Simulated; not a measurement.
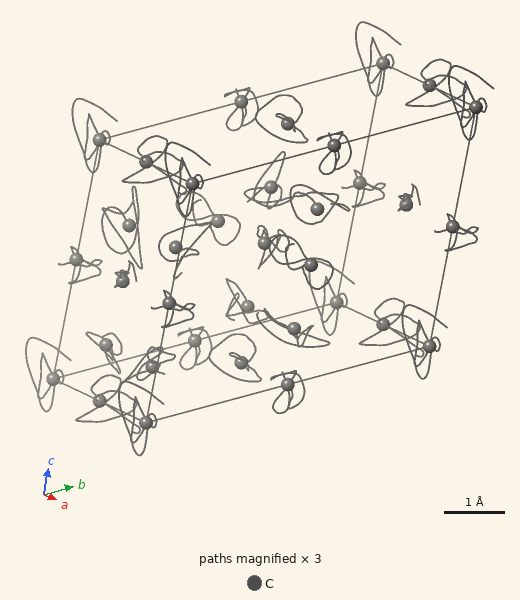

Molecular dynamics of a 16-atom cell of C, 90 fs long. The cell was cut from the diamond crystal. Lines trace each atom's path, in the colour of its element; spheres stand at the starting positions. The excursions are magnified 3 times. Seen slightly off an axis in the reduced simulation cell.

The calculation used DFT PBE, scalar-relativistic, plane waves, PAW. Run with plane-wave cutoff 420 eV; k-point mesh 3 × 3 × 3; Fermi-Dirac smearing 0.24 eV; volume 1.05 times that of the reference cell; Langevin thermostat (NVT); set temperature 2800 K; time step 0.75 fs; friction 0.02 per fs.

Input
```yaml
crystal:
  lattice:
    - [0.0, 3.628535, 3.628535]
    - [3.628535, 0.0, 3.628535]
    - [3.628535, 3.628535, 0.0]
  atoms:
    - { symbol: C, position: [0.0, 0.0, 0.0] }
    - { symbol: C, position: [0.125, 0.125, 0.125] }
    - { symbol: C, position: [0.0, 0.0, 0.5] }
    - { symbol: C, position: [0.125, 0.125, 0.625] }
    - { symbol: C, position: [0.0, 0.5, 0.0] }
    - { symbol: C, position: [0.125, 0.625, 0.125] }
    - { symbol: C, position: [0.0, 0.5, 0.5] }
    - { symbol: C, position: [0.125, 0.625, 0.625] }
    - { symbol: C, position: [0.5, 0.0, 0.0] }
    - { symbol: C, position: [0.625, 0.125, 0.125] }
    - { symbol: C, position: [0.5, 0.0, 0.5] }
    - { symbol: C, position: [0.625, 0.125, 0.625] }
    - { symbol: C, position: [0.5, 0.5, 0.0] }
    - { symbol: C, position: [0.625, 0.625, 0.125] }
    - { symbol: C, position: [0.5, 0.5, 0.5] }
    - { symbol: C, position: [0.625, 0.625, 0.625] }
basis:
  ecutwfc: 420.0
kpoints:
  mp_grid: { grid: [3, 3, 3] }
hamiltonian:
  xc: pbe
scf:
  occupations: { method: fermi_dirac, width: 0.24 }
  lower_state_search: "off"
md:
  timestep: 0.75
  n_steps: 120
  ensemble: nvt_langevin
  temperature: 2800.0
  initial_velocities: maxwell_boltzmann
  seed: 497274
  friction: 0.02
```

Command:
```bash
dft run input.yaml --threads 1 --pin off --max-ram 3072MiB --backend cpu --events-out ev --progress --plain --runs-dir out
```

### Describe the motion.

Root-mean-square distances from the starting positions over the second half, with the common drift of all atoms taken out: C 0.14 Å. The run lasts only 90 fs, too short to tell vibration from diffusion. The mean temperature in the second half is 2490 K (standard deviation 306 K). The potential energy in the second half lies on average 318 meV per atom above the first frame.

The PBE dynamics run behind this (16 atoms in its input) took 11 min (wall time) on one thread of Arm Neoverse V1. The host was shared with other jobs. The program was a development build.
